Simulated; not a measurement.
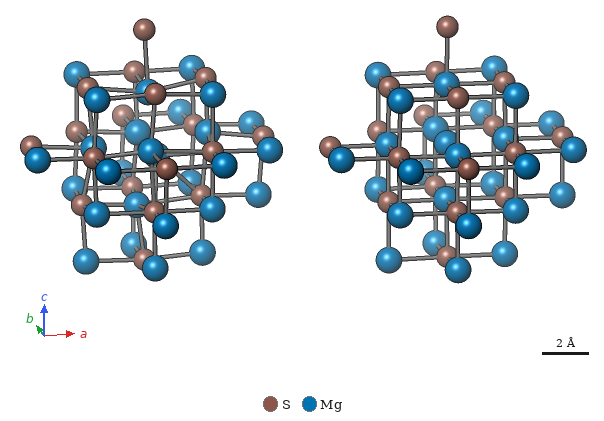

Two geometries of a defect cell of composition S$_{31}$Mg$_{33}$ (cell charge −2), drawn at one scale. One is the start of a relaxation, the other its converged end. A ball-and-stick model of the atoms within 5.8 Å of the atom that moves most (axes of the cell of the calculation (origin shifted)), seen slightly off an axis.

Theory: DFT, PBEsol, PAW, plane waves. (plane-wave cutoff 420 eV; k-point mesh 1 × 1 × 1; mesh shifted by (0.25, 0.25, 0.25); no spin polarisation; atoms relaxed in a fixed cell; force threshold 0.03 eV/Å; at most 80 steps)

### Which of the two is the end point?

The left one is the relaxed one. Over 14 geometry steps the energy falls by 1.074 eV per cell of the calculation. Largest force component: 1 eV/Å at the start, 0.021 eV/Å at the end. The atom that moves furthest is a Mg atom (0.80 Å along [1 −1 −1]). By element the largest moves are Mg 0.80 Å, S 0.24 Å. The lattice vectors keep their values. Some distances before and after: Mg–S 3.643 → 2.952 Å, Mg–S 3.602 → 2.953 Å, Mg–S 3.647 → 3.008 Å, Mg–S 2.559 → 2.865 Å. New near contacts form, among them: Mg–S (3.60 → 2.95 Å), Mg–S (3.64 → 2.95 Å). Among the angles between lasting bonds that change: S–Mg–S 178.7° → 161.5°, S–Mg–S 178.9° → 163.0°, S–Mg–S 179.5° → 164.3°. The run took 10 s on 1 × NVIDIA GB200 with 8 threads of Arm Neoverse-V2, peak memory 1.8 GiB.

Limits of the set-up: the cell is charged, on a uniform background, and energies carry no finite-size correction.
